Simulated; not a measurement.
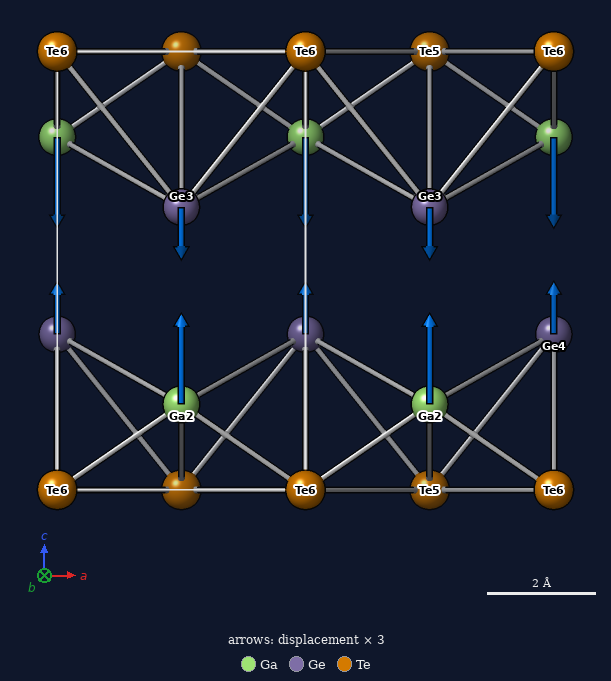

A relaxation of crystalline GaGeTe (built on the CaClF-129 type type). The starting structure is drawn; blue arrows show the displacements (the part carried along by the change of the cell is left out), 3 times their true length.

The picture is a ball-and-stick view of the cell of the calculation, repeated 2 × 1 × 1 with one cell outlined, seen along the b axis.

All numbers below come from DFT, PBEsol, plane waves, PAW.

Input file:
```yaml
crystal:
  lattice:
    - [4.60522935, 0.0, 0.0]
    - [0.0, 4.60522935, 0.0]
    - [0.0, 0.0, 8.12901083]
  atoms:
    - { symbol: Ga, position: [0.0, 0.5, 0.80483219] }
    - { symbol: Ga, position: [0.5, 0.0, 0.19516781] }
    - { symbol: Ge, position: [0.5, 0.0, 0.64509582] }
    - { symbol: Ge, position: [0.0, 0.5, 0.35490418] }
    - { symbol: Te, position: [0.5, 0.5, 0.0] }
    - { symbol: Te, position: [0.0, 0.0, 0.0] }
kpoints:
  mp_grid: { grid: [4, 4, 4] }
hamiltonian:
  xc: pbesol
scf:
  occupations: { method: fermi_dirac, width: 0.03 }
relax:
  f_tol: 0.01
  cell: {}
  max_steps: 120
```

Launched with:
```bash
dft run input.yaml --threads 2 --pin off --max-ram 2211MiB --backend cpu --events-out ev --progress --plain --runs-dir out
```

Atoms of which element are displaced furthest, and by how much?

Gallium: up to 0.57 Å, against 0.34 Å for germanium.

What did the optimiser do to the structure, and how much energy did it gain?

The largest moves relative to the cell, 0.57 Å, are those of Ga1 and Ga2. Ga2 goes along +c. By element the largest moves are Ga 0.57 Å, Ge 0.34 Å. Te stays in place. The drawn cell changes as follows: a = b 4.605 → 4.389 Å (−4.7 %), c 8.129 → 7.503 Å (−7.7 %); the volume changes by −16.2 %. Among the contacts that change: Ga1–Ge4 3.657 → 2.468 Å, Ga1–Ge3 3.506 → 3.249 Å, Ga1–Te5 2.796 → 2.994 Å, Te5–Te6 3.256 → 3.103 Å. Bond angles that change, for instance: Te5–Ga2–Te5 110.9° → 94.3°, Te5–Ga2–Te6 71.2° → 62.4°. The space group stays P4/nmm (No. 129). The energy falls by 2.460 eV per cell of the calculation in 10 accepted moves (11 points after the start). Largest force component: 1.5 eV/Å at the start, 0.0019 eV/Å at the end. The pressure goes from −1.06 to 0.01 GPa. The SCF was repeated once at an unchanged geometry on a basis and grid sized afresh for the cell, which shifted the energy by 4.8 meV per cell of the calculation at most.

Time and hardware: the PBEsol relaxation behind this (6 atoms in its input) needed 71 s on 2 threads of Arm Neoverse V1, with a peak memory of 0.54 GiB. The host was shared with other jobs. The program was a development build.
